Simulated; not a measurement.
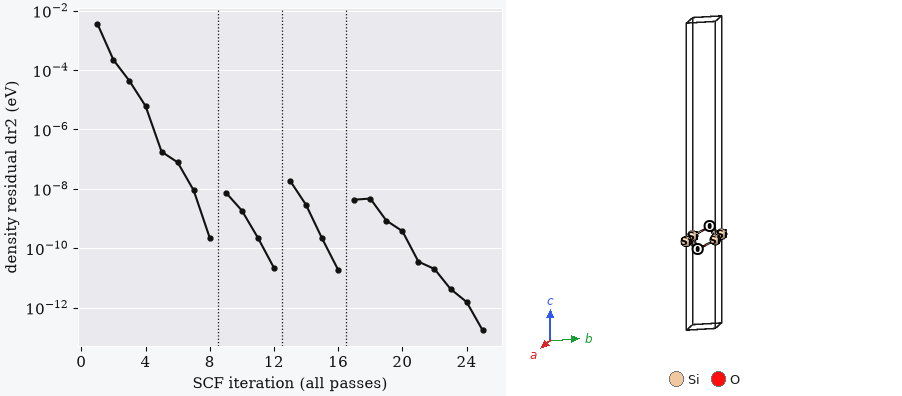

Beside the plot: the structure.

The plot shows the SCF iterations of a calculation: density residual dr2. Each stretch between dotted lines is the SCF of one geometry step of a relaxation. The starting density is a sum of atomic densities corrected by a trained network. Pass 4 re-solves the same geometry on a plane-wave basis chosen afresh for the new cell.

SiO2 (3 atoms in the cell), run with an electronic-structure code.

```
crystal:
  lattice:
    - [2.6981145165, -0.0367255346, 0.0]
    - [-1.3172171078, 2.3550363434, 0.0]
    - [0.0, 0.0, 27.69393472]
  atoms:
    - { symbol: Si, position: [0.0, 0.0, 0.2888719166] }
    - { symbol: O, position: [0.666671187, 0.3333395139, 0.2558051261] }
    - { symbol: O, position: [0.333328813, 0.6666604861, 0.3219387071] }
  periodic: [true, true, false]
basis:
  ecutwfc: 420
kpoints:
  mp_grid: { grid: [12, 11, 2] }
hamiltonian:
  xc: pbe
scf:
  occupations: { method: fixed }
  max_iter: 50
output:
  forces: true
  eigenvalues: true
  stress: true
relax:
  adjacent_minimum: "off"
  f_tol: 0.001
  max_steps: 60
  cell: { stress_2d_tol: 0.005 }
```

Command:
```bash
dft run input.yaml --threads 1 --pin off --max-ram 2560MiB --backend cpu --events-out ev --progress --plain --runs-dir out
```

Was self-consistency reached?

It converged, after 25 iterations in all. There are 4 passes, of 8, 4, 4 and 9 iterations. In pass 4, the residual falls almost steadily, with no more than small rises or pauses. The relaxation met its thresholds.

Is anything amiss with this input?

The input holds an odd setting (a mesh that breaks the symmetry). The SCF closed; whether the result suffers isn't judged here.

The run behind this (3 atoms in its input) took 41 s on one thread of AMD EPYC 9R45 (Zen 5), with a peak memory of 0.62 GiB. The host was shared, and the program was a development build.
